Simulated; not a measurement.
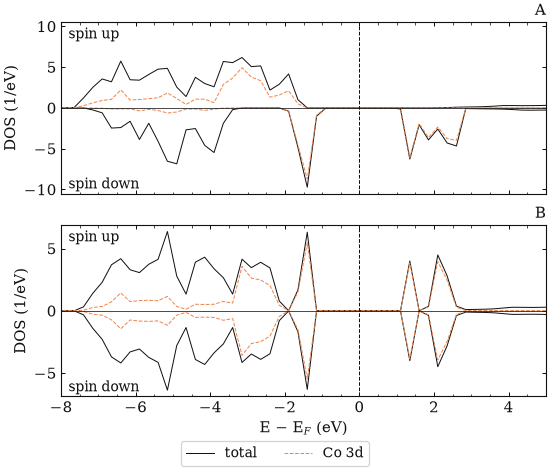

Spin-resolved densities of states of CoF2, space group P4_2/mnm (No. 136), 6 atoms in the cell, in two magnetic states on the same cell (spin down negative; each from its own Fermi level). Method: DFT with PBE, PAW plane waves, Ueff = 2.09 eV on Co d, spin-polarised, 5×5×7 k mesh, 420 eV cutoff, Fermi-Dirac smearing of 0.1 eV.

**Which panel is which state: ferromagnetic and antiferromagnetic?**

A is ferromagnetic (net moment 6.0 μB, local moments 6.0 μB in all, gap 2.42 eV); B is antiferromagnetic (net moment 0.0 μB, local moments 5.8 μB in all, gap 2.50 eV). Unequal spin channels mark a net moment; equal ones mean that moments cancel or are absent.

**Which of these states is lowest in energy?**

The two lowest lie within 7 meV an atom, the antiferromagnetic one lower, which is too close to call at this level.

The structure was built from a prototype or by substitution, so it need not be a known phase.

Cost: of two timed runs behind this (inputs of 6 atoms), the shorter took 60 s of wall time and the longer 3.1 min, on one thread (processor not recorded). The program was a development build.
